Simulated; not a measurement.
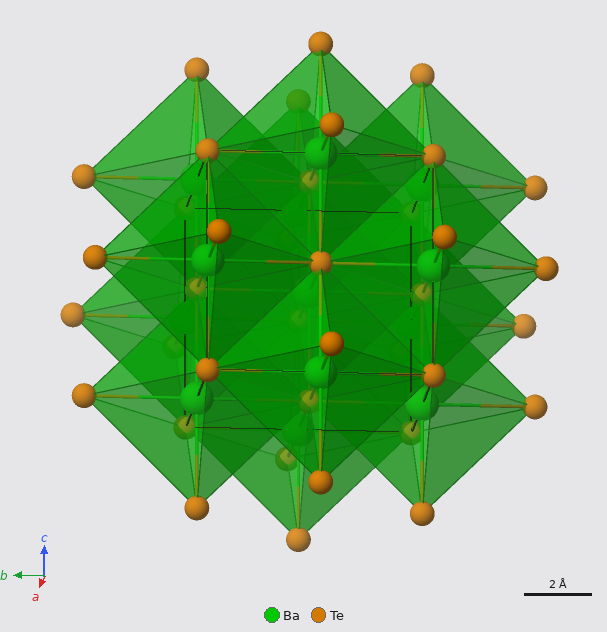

The image is a polyhedral drawing of a crystal, viewed from a general direction. The wireframe shows the conventional unit cell. Some atoms of the next cells are drawn as well.

BaTe, space group Fm-3m (No. 225), a = 6.84 Å, b = 6.84 Å, c = 6.84 Å, α = 90.00°, β = 90.00°, γ = 90.00°.

Level of theory and settings: DFT PBE, scalar-relativistic, plane waves, PAW, wavefunction cutoff 420 eV, k-points about 0.20 Å⁻¹ apart, Gaussian smearing of 0.05 eV, no spin polarisation.

What is the electronic character?

A semiconductor at this level, with a gap of 1.45 eV on the k-mesh (the true edges may lie between mesh points, so the gap can be somewhat smaller).

State the hydrostatic pressure.

The computed pressure is 3.4 GPa (compressed: it would expand).

The model was built from a structure type known for this compound. Earlier steps of the study may have refined or changed the cell and positions. It was run through an electronic-structure code as a DFT input.

The PBE single point behind this (2 atoms in its input) took 1.1 s of wall time on 8 threads of Arm Neoverse V1, with a peak memory of 0.44 GiB. The host was shared with other jobs. The program was a development build.
